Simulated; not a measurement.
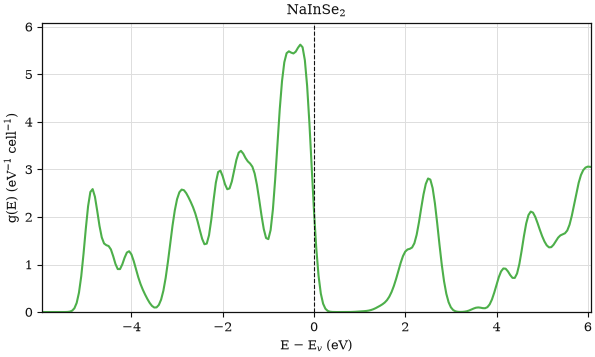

Density of states. Energies are counted from the top of the valence band. The curve is built from the levels of the k mesh with Gaussians 0.3 eV wide, which also blur the band edges.

Structure: NaInSe₂, space group R-3m (No. 166), 4 atoms in the cell, biaxial (xy) strain +6.0%; a = 7.38 Å, b = 7.38 Å, c = 7.38 Å, α = 33.37°, β = 33.37°, γ = 33.37°.

Level of theory: DFT, r2SCAN, plane waves, PAW, no spin polarisation, 8×8×8 k mesh.

Metal or insulator, going by the density of states?

There is a gap; over the k points computed it is 1.07 eV.

How wide is the upper valence band?

The upper group of valence states starts about 5.0 eV under the valence-band top, with a gap beneath it; it holds about 12 electrons a cell.

Where is the tallest peak of the filled states in the window?

Within the window shown, the tallest peak of the filled states lies 0.3 eV under the valence-band top, at about 5.6 states per eV and cell.

Run time: the r2SCAN single point behind this (4 atoms in its input) took 9.9 s of wall time on 4 threads (processor not recorded). The program was a development build.
